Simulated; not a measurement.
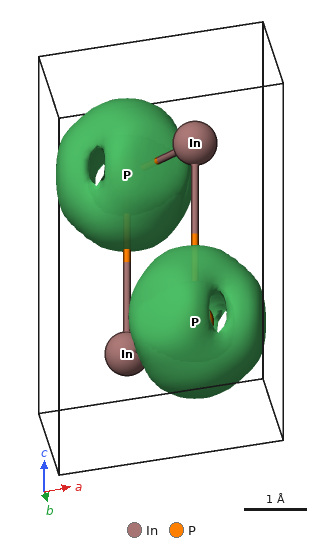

InP. Isosurface of the electron localisation function at 0.75 (green), seen at an oblique angle. Core shells and regions of very low density are left out. Sticks mark near contacts.

Space group P6₃/mmc; started from the h-MgO (five-fold) prototype, which need not be the ambient phase.

Computed with DFT, r2SCAN+rVV10, plane waves, PAW.

Core electrons are frozen (PAW), and the valence fields are smoothed inside the atomic spheres.

```yaml
crystal:
  lattice:
    - [4.38570, 0.00000, 0.00000]
    - [-2.19285, 3.79813, 0.00000]
    - [0.00000, 0.00000, 5.92041]
  atoms:
    - { symbol: In, position: [0.33333, 0.66667, 0.25000] }
    - { symbol: In, position: [0.66667, 0.33333, 0.75000] }
    - { symbol: P, position: [0.66667, 0.33333, 0.25000] }
    - { symbol: P, position: [0.33333, 0.66667, 0.75000] }
```

**Where are the electrons localised?**

The surface consists of two regions wrapped around P (the valence shell of each), counted in one cell of 4 atoms. Regions shared between cells count once. Along the contacts the grid gives the following. In–P (2.53 Å): the ELF peaks at about 0.90 in the valence shell of P, 0.9 Å from its nucleus, and is about 0.55 at the midpoint.

The r2SCAN+rVV10 relaxation behind this (4 atoms in its input) took 27 s (wall time) on 2 threads of AMD EPYC 7R13 (Zen 3), with a peak memory of 0.99 GiB. Launch command: `dft run input.yaml --threads 2 --pin off --max-ram 20275MiB --backend cpu --events-out ev --progress --plain --runs-dir out`. The host was shared with other jobs. The program was a development build.
